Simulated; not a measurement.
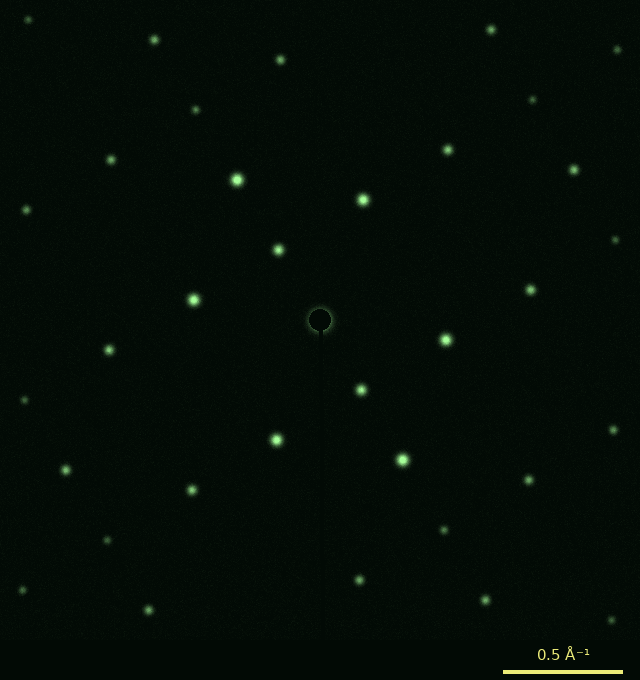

The pattern is a kinematic simulation for 120 kV electrons (no multiple scattering; isotropic B = 0.5 Å²).

It belongs to I, space group P6/mmm (No. 191), a = 7.363 Å, c = 2.913 Å (hexagonal axes). Structure: coordinates from a relaxation with DFT r2SCAN, scalar-relativistic, plane waves, PAW; the starting structure was generated, so it need not be a known form of this composition.

### Measure the pattern against the scale bar and name the zone.

The spots form a rectangular net whose two shortest vectors correspond to d = 2.91 Å and 2.41 Å, 90.0° apart. They index as 0 0 1 and 1 -3 0 (itself too weak to see), so the zone axis is [310] (or an equivalent direction of <310>).

Time and hardware: the r2SCAN cell relaxation behind this (3 atoms in its input) took 2.4 min of wall time on one thread (processor not recorded). The program was a development build.
